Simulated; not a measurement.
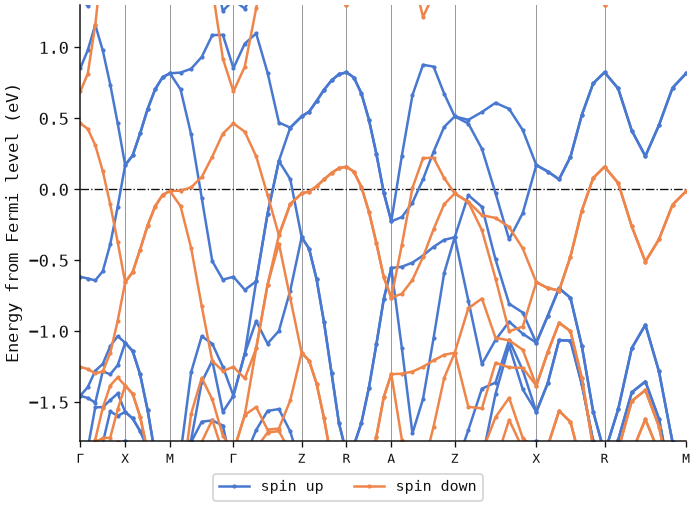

Band structure. Energies are counted from the Fermi level. The path runs straight from each named point to the next. The path has few k points, so lines between them are rough.

Question: Which Bravais lattice do the labels of the path belong to?

Answer: A primitive tetragonal lattice: the path Γ–X–M–Γ–Z–R–A–Z–X–R–M runs through the special points of its Brillouin zone.

The input:

```
crystal:
  lattice:
    - [4.57613671, 0.0, 0.0]
    - [0.0, 4.57613671, 0.0]
    - [0.0, 0.0, 3.00813114]
  atoms:
    - { symbol: Rh, position: [0.0, 0.0, 0.0], spin: 5.0 }
    - { symbol: Rh, position: [0.5, 0.5, 0.5], spin: -5.0 }
    - { symbol: O, position: [0.304, 0.304, 0.0] }
    - { symbol: O, position: [0.696, 0.696, 0.0] }
    - { symbol: O, position: [0.804, 0.196, 0.5] }
    - { symbol: O, position: [0.196, 0.804, 0.5] }
kpoints:
  mp_grid: { grid: [5, 5, 8], shift: [0, 0, 0] }
  band_path:
    path:
      - [0.0, 0.0, 0.0]
      - [0.0, 0.5, 0.0]
      - [0.5, 0.5, 0.0]
      - [0.0, 0.0, 0.0]
      - [0.0, 0.0, 0.5]
      - [0.0, 0.5, 0.5]
      - [0.5, 0.5, 0.5]
      - [0.0, 0.0, 0.5]
      - [0.0, 0.5, 0.0]
      - [0.0, 0.5, 0.5]
      - [0.5, 0.5, 0.0]
    npoints: 6
magnetization:
  spin_polarized: true
scf:
  occupations: { method: fermi_dirac, width: 0.0165 }
  lower_state_search: "off"
  max_iter: 200
hamiltonian:
  pseudopotentials: { kind: paw }
  xc: pbe
  hubbard:
    projectors: all-electron-ortho-atomic
    sites: [{ species: Rh, l: d, u_eff: 2.83 }]
basis:
  ecutwfc: 420
  fft_grid_basis: typed
output:
  forces: true
  stress: true
  eigenvalues: true
  bader: true
  populations: true
  elf: true
  write_potential: true
  volumetric_format: npy
  dos:
    e_range: [-12, 8]
    de: 0.05
    projected: { site_lists: { O: [O], Rh: [Rh] } }
checkpoint:
  read: saved_state
```

Question: Metal, semiconductor or insulator?

Answer: A metal: bands cross the Fermi level along this path.

The structure was built from a prototype or by substitution, so it need not be a known phase. Some starting moments didn't survive the run. The cell is at 7 GPa in this functional.

Run time: the run behind this (6 atoms in its input) needed 71 s of wall time on one thread (processor not recorded). The program was a development build.
